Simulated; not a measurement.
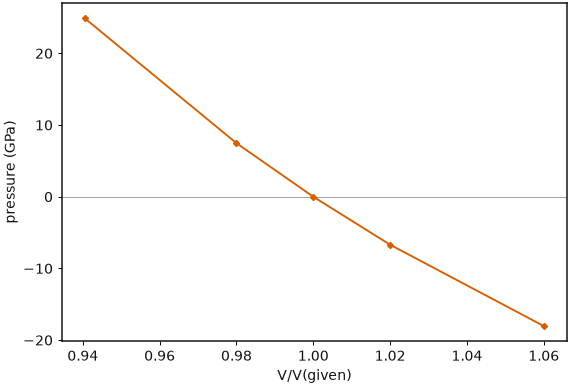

Plotted: pressure against V/V(given) for Re, space group Im-3m (No. 229).

Starting cell:
```cif
data_structure
_symmetry_space_group_name_H-M 'P 1'
_symmetry_Int_Tables_number 1
_cell_length_a 2.6968
_cell_length_b 2.6968
_cell_length_c 2.6968
_cell_angle_alpha 109.471
_cell_angle_beta 109.471
_cell_angle_gamma 109.471
_cell_volume 15.10
loop_
_atom_site_label
_atom_site_type_symbol
_atom_site_fract_x
_atom_site_fract_y
_atom_site_fract_z
_atom_site_occupancy
Re1 Re 0.00000 0.00000 0.00000 1
```

How it was computed, with an electronic-structure code: periodic Kohn-Sham DFT of a crystal at fixed atoms, scaled to the stated factor times the given cell; pressure positive in compression. Level: PBE.

- method: frozen-core PAW
- relativity: scalar
- k mesh: 15×15×15
- occupations: Fermi–Dirac
- smearing width: 0.05 eV
- wave cutoff: 420 eV
- PAW set: soft_2

V(given) is 15.10 Å³/atom.

**How does the pressure vary with V/V(given)?**

It falls from 24.9 GPa at V/V(given) 0.941 to −18.0 GPa at 1.060, and changes sign near 1.000.

**What does the calculation give for the volume at zero pressure from a fit of the pressures?**

15.1 Å³/atom.

Limits of the calculation: no spin-orbit coupling on heavy atoms.

Run times: 5 timed runs behind this needed 2.3 to 12 s of wall time each (median 2.4 s), on one thread (processor not recorded). The program was a development build.
